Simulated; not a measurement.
MgSe: single-point calculation

System: MgSe (Fm-3m, 2 atoms in the cell).
Method: DFT, PBE, plane waves, PAW, no spin polarisation.

The structure was built on a prototype by a generator. The geometry comes from this level: r2SCAN. It belongs to a series of runs on one base structure; here: kpoints.mp_grid.grid = [3, 3, 3].

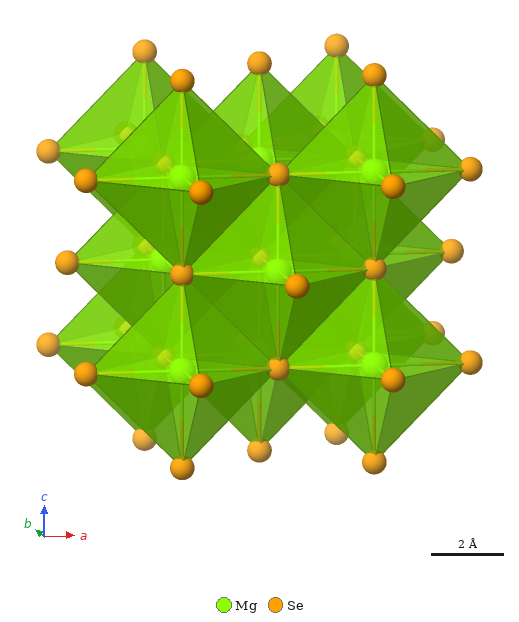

Figure 1. The structure as given in the input (polyhedral view of the cell 4 times as large as that of the calculation, set on its symmetry axes, seen slightly off an axis; polyhedra are completed across the faces of the cell).

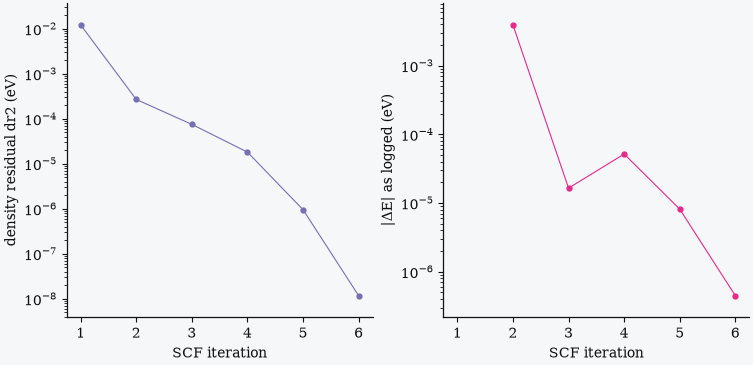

Figure 2. Convergence of the self-consistent field: density residual dr2 and size of the energy change against the SCF iteration. The residual falls at every step.

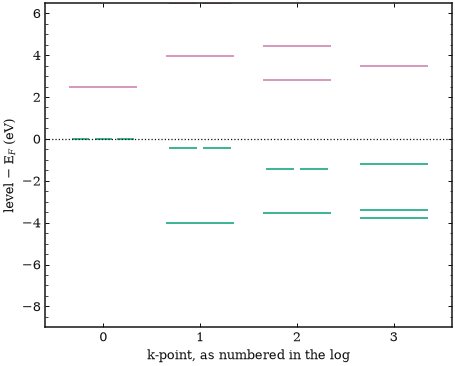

Figure 3. Kohn–Sham levels near the Fermi level (dotted) at the few k-points that the log prints; levels within 0.02 eV of each other stand side by side. Among these points the highest filled and lowest empty levels are 2.49 eV apart, which is the gap on the mesh.

The input and output of the run follow.

### Input file
```yaml
crystal:
  lattice:
    - [0.0, 2.7362693762, 2.7362693762]
    - [2.7362693762, 0.0, 2.7362693762]
    - [2.7362693762, 2.7362693762, 0.0]
  atoms:
    - { symbol: Mg, position: [0.0, 0.0, 0.0] }
    - { symbol: Se, position: [0.5, 0.5, 0.5] }
kpoints:
  mp_grid: { grid: [3, 3, 3] }
hamiltonian:
  xc: pbe
scf:
  occupations: { method: fixed }
  n_extra_bands: 4
output:
  forces: true
  stress: true
  eigenvalues: true
```

Launched with:
```bash
dft run input.yaml --threads 4 --pin off --max-ram 3686MiB --backend cpu --events-out ev --progress --plain --runs-dir out
```

### Log
```
scf.n_extra_bands = 4 over 13 filled bands (N_el = 26.0): the run solves 17 bands
Engine: dft, aarch64-unknown-linux-gnu
Pseudopotentials: kind: paw
Pseudopotential: Mg, paw, valence charge 10, recommended cutoff 420 eV (normal), Mg.paw
Pseudopotential: Se, paw, valence charge 16, recommended cutoff 420 eV (normal), Se.paw
Functional definition: PBE
  parameter kappa = 0.804
  parameter beta = 0.06672455060314922
  exchange = pbe_x(kappa = kappa, mu = beta*pi^2/3)
  correlation = pbe_c(beta = beta)
Crystal: 2 atoms, lattice volume = 40.974 Å³
Basis set: ecut = 420 eV, 821 PW (Γ), exchange–correlation on 54×54×54 points (8 copies of the dense FFT grid, shifted against one another)
Bands: 17, of which v1, the nominal top of the filled ones, is band 13 counted from 1 (12 counted from 0)
Symmetry: 48 space group operations
Space group: Fm-3m (ITA 225), of the structure as read, at distance tolerance 3.4e-5 Å
k-points: 4 of 27
Non-local potential: Mg, projectors of the file, l = 0: 3, l = 1: 2, l = 2: 1
Non-local potential: Se, projectors of the file, l = 0: 2, l = 1: 2, l = 2: 3, l = 3: 1
PAW form: soft (Blöchl's): semilocal exchange-correlation on the pseudo side does not see the compensation charge
PAW one-centre angular grid: Mg, 110 points (default); XC on 64 Gauss nodes
PAW one-centre angular grid: Se, 590 points (default); XC on 64 Gauss nodes
Initial density: superposition of atomic densities (neutral atoms: chi_scale 0, normalization atom), corrected by the library's trained network
Initial wavefunctions: pseudopotential atomic-orbital guess
Functional: x = pbe(κ = 0.804, μ = 0.2195149727645171), c = pbe(β = 0.06672455060314922)
SCF iter   1: F=—  HF=-7395.068346 eV  |F-HF|=—  |Δ(HF+E_count)|=         —  Δρ=4.10e-3  dr2=1.21e-2  ethr=1.77e-3  ⟨swp⟩=4.8  Hψ=287  notcnv=0  defer=5
preconditioner: auto → none  [insulator: Δε(μ)=2.521 eV  Ē_g=11.302 eV  n_scr=14 (ndim 8)  ℏωp=16.4 eV  f_vac=0.000  ε∞_Penn≈3.1]
SCF iter   2: F=—  HF=-7395.064449 eV  |F-HF|=—  |Δ(HF+E_count)|=   3.90e-3  Δρ=1.00e-3  dr2=2.68e-4  ethr=4.66e-5  ⟨swp⟩=2.0  Hψ=126  notcnv=0  defer=5
SCF iter   3: F=—  HF=-7395.064433 eV  |F-HF|=—  |Δ(HF+E_count)|=   1.64e-5  Δρ=4.65e-4  dr2=7.49e-5  ethr=1.03e-6  ⟨swp⟩=2.0  Hψ=127  notcnv=0  defer=5
SCF iter   4: F=—  HF=-7395.064484 eV  |F-HF|=—  |Δ(HF+E_count)|=   5.16e-5  Δρ=2.11e-4  dr2=1.81e-5  ethr=2.88e-7  ⟨swp⟩=1.8  Hψ=72  notcnv=0
SCF iter   5: F=—  HF=-7395.064492 eV  |F-HF|=—  |Δ(HF+E_count)|=   8.11e-6  Δρ=4.68e-5  dr2=9.53e-7  ethr=6.97e-8  ⟨swp⟩=2.0  Hψ=82  notcnv=0  defer=3
SCF iter   6: F=-7395.064493 eV  HF=-7395.064493 eV  |F-HF|=3.48e-9  |Δ(HF+E_count)|=   4.46e-7  Δρ=5.11e-6  dr2=1.17e-8  ethr=3.85e-10  ⟨swp⟩=7.5  Hψ=326  notcnv=0
SCF 1 converged in 6 iterations: F = -7395.064493 eV  dr2 = 1.17e-8
  greatest PAW one-centre occupation: 1.000 electrons in one spin orbital (limit 2), on the Mg atom at site 0 (counted from 0), in its partial waves of l = 0
SCF converged after 6 iterations
Free energy (F): -7395.064493 eV
Harris-Foulkes:  -7395.064493 eV  (|F-HF|=3.48e-9)
Internal energy: -7395.064493 eV  (E = F + TS)
E sigma→0 (E₀):  -7395.064493 eV
Fermi energy:    7.719579 eV
--- Per-component energies (eV) ---
  E_band       = -701.715742
  E_kinetic    = 197.984696
  E_local      = -3841.955185  (includes V_loc(G=0)·N_el)
  E_nonlocal   = -501.876767
  E_hartree    = 1695.311907
  E_xc         = -134.983798
  E_vxc        = -137.984490  (∫ρ·V_xc dr)
  E_paw        = -2203.384690  (= ΣΔE_a)
  E_vpaw       = 191.494099  (= ΣTr[D̂ρ^β])
  E_aug_tail   = -0.000601  (compensation charges beyond the density's cutoff)
  E_ewald      = -2606.160055
  E_smearing   = -0.000000  (= −TS)
  E_closure    = 0.000000  (closes the sum)
  Σ components = -7395.064493   (vs F -7395.064493, Δ=0.00e0)
--- Forces (eV/Å), atoms counted from 1 ---
  atom   1  Mg    -0.00000000     0.00000000     0.00000000
  atom   2  Se     0.00000000     0.00000000     0.00000000
  max |Σ_I F_I| component: 1.24e-29 eV/Å
--- Stress (GPa, compression-positive) ---
        2.824164       0.000000      -0.000000
        0.000000       2.824164       0.000000
        0.000000      -0.000000       2.824164
  P = ⅓ Tr σ = 2.8242 GPa (28.242 kbar)
--- Band table (eV) ---
  k-point 0: bands = ["-67.8631", "-38.3320", "-38.3320", "-38.3263", "-38.3263", "-38.3263", "-34.6153", "-34.6153", "-34.6153", "-5.1517", "7.7196", "7.7196", "7.7196", "10.2050", "15.0748", "15.0748", "15.0748"]
  k-point 1: bands = ["-67.8630", "-38.3322", "-38.3322", "-38.3261", "-38.3260", "-38.3260", "-34.6177", "-34.6153", "-34.6153", "-4.3753", "3.7148", "7.2692", "7.2692", "11.6653", "14.1852", "14.1852", "16.1645"]
  k-point 2: bands = ["-67.8629", "-38.3323", "-38.3318", "-38.3264", "-38.3258", "-38.3258", "-34.6173", "-34.6162", "-34.6162", "-4.1436", "4.1935", "6.2913", "6.2913", "10.5258", "12.1675", "16.7182", "18.3013"]
  k-point 3: bands = ["-67.8629", "-38.3321", "-38.3320", "-38.3261", "-38.3258", "-38.3257", "-34.6174", "-34.6174", "-34.6158", "-3.7825", "3.9529", "4.3396", "6.5388", "11.2070", "14.9484", "15.7298", "16.6442"]
```

### Results in brief

| quantity | value |
| --- | --- |
| outcome | converged |
| space group (tolerance 0.01 Å) | Fm-3m (225) |
| electrons treated | 26 |
| free energy | −7395.0645 eV |
| Fermi energy | 7.720 eV |
| gap on the k-point mesh | 2.49 eV |
| pressure | 2.82 GPa |
| largest force (length of the vector) | under 0.001 eV/Å |
| hardware | 4 threads of Arm Neoverse N1, 98 GiB of memory available, shared host |
| wall time | 0.58 s (CPU time 1 s) |
| peak memory | 0.28 GiB |

Settings noted for this run: kpoints.mp_grid.grid = [3, 3, 3]. The k-point mesh may be coarse for a cell of this size, so the results may not be converged.
